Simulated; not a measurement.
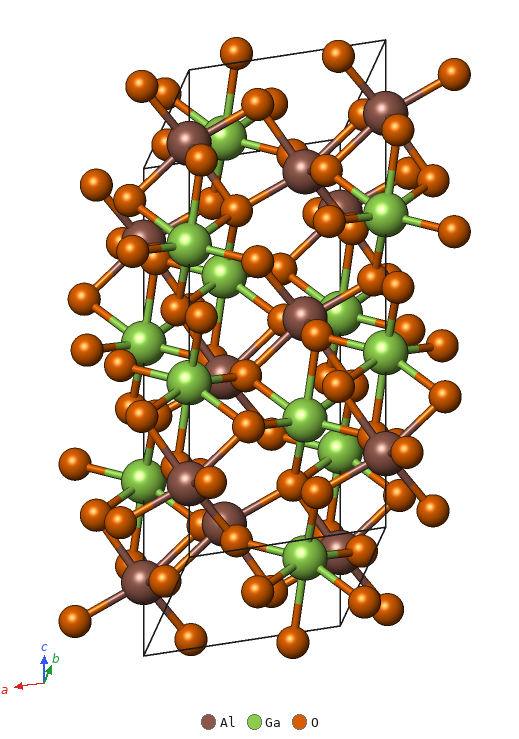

The crystal in a ball-and-stick representation, seen from a general direction. The wireframe shows the conventional unit cell. Some atoms of the next cells are drawn as well.

AlGaO$_{3}$, space group R-3 (No. 148), a = 4.87 Å, b = 4.87 Å, c = 13.24 Å, α = 90.00°, β = 90.00°, γ = 120.00°.

The numbers come from an electronic-structure code, difference of finished runs, DFT, HSE06, plane waves, PAW, using an energy cutoff of 420 eV.

Q: Classify it as metallic or gapped, with the value.

A: An insulator at this level, with a gap of 6.04 eV.

Origin of the cell: a structure type filled with these elements by a generator (whether the compound takes this form wasn't checked). Earlier steps of the study, as a rule a relaxation of our own, may have changed the cell and positions, so they can lie some per cent off the listed ones. It went into a calculation with the program.
